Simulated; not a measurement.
**Run report: PtTe$_{2}$, single-point calculation**

PtTe$_{2}$ (P-3m1, 3 atoms in the cell), set up with DFT, PBE, all-electron LAPW.

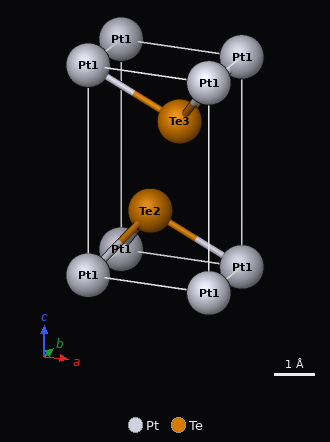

Figure 1. The input geometry (ball-and-stick view of the cell of the calculation, seen slightly off an axis; atoms are numbered from 1 in the order of the input). Near neighbours in the crystal (not all of them lie inside the picture): Pt has 6 Te at 2.73 Å; Te has 3 Pt at 2.73 Å.

## Input file
```yaml
crystal:
  lattices:
    - [4.0899624096, 0.0, 0.0]
    - [-2.0449812048, 3.5420113472, 0.0]
    - [0.0, 0.0, 5.3827046313]
  atoms:
    - { symbol: Pt, position: [0.0, 0.0, 0.0] }
    - { symbol: Te, position: [0.3333333333, 0.6666666667, 0.2530028067] }
    - { symbol: Te, position: [0.6666666667, 0.3333333333, 0.7469971933] }
kpoints:
  mp_grid: { grid: [10, 10, 6] }
  band_path:
    path:
      - [0.0, 0.0, 0.0]
      - [0.5, 0.0, 0.0]
      - [0.3333333333, 0.3333333333, 0.0]
      - [0.0, 0.0, 0.0]
      - [0.0, 0.0, 0.5]
      - [0.5, 0.0, 0.5]
      - [0.3333333333, 0.3333333333, 0.5]
      - [0.0, 0.0, 0.5]
      - [0.5, 0.0, 0.5]
    npoints: 14
scf:
  occupations: { method: fermi_dirac, width: 0.05 }
  max_iter: 50
hamiltonian:
  xc: pbe
  pseudopotentials: { kind: all_electron, lapw: { basis_error: 0.001 } }
output:
  forces: true
  stress: true
  eigenvalues: true
  populations: true
```

Launched with:
```bash
dft run input.yaml --threads 1 --pin off --max-ram 3072MiB --backend cpu --events-out ev --progress --plain --runs-dir out
```

## The program's output
```
Error: YAML parse error: error: line 2 column 3: unknown field `lattices`, expected one of checkpoint, saddle_side, structure_sha256, lattice, periodic, space_group, setting, atoms, reduce_to_primitive, conventional_axes, supercell, defects, symmetry, host
 --> <input>:2:3
  |
1 | crystal:
2 |   lattices:
  |   ^ unknown field `lattices`, expected one of checkpoint, saddle_side, structure_sha256, lattice, periodic, space_group, setting, atoms, reduce_to_primitive, conventional_axes, supercell, defects, symmetry, host
3 |     - [4.0899624096, 0.0, 0.0]
4 |     - [-2.0449812048, 3.5420113472, 0.0]
  |
```

## What the run reported

| quantity | value |
| --- | --- |
| outcome | refused by the program |
| space group (tolerance 0.01 Å) | P-3m1 (164) |
| hardware | 1 thread of Arm Neoverse V2, 24 GiB of memory available, shared host |

## Diagnosis

The input was spoiled on purpose: a misspelt key (`crystal.lattice`). The program refused the input: “YAML parse error: error: line 2 column 3: unknown field `lattices`, expected one of checkpoint, saddle_side, structure_sha256, lattice, periodic, space_group, setting, atoms, reduce_to_primitive, conventional_axes, supercell, defects, symmetry, host --> <input>:2:3 | 1 | crystal: 2 | lattices: | ^ unknown field …”

Cost: the run behind this (3 atoms in its input) lasted 0.01 s of wall time on one thread of Arm Neoverse V2. The machine was shared, so the time is rough. The program was a development build.
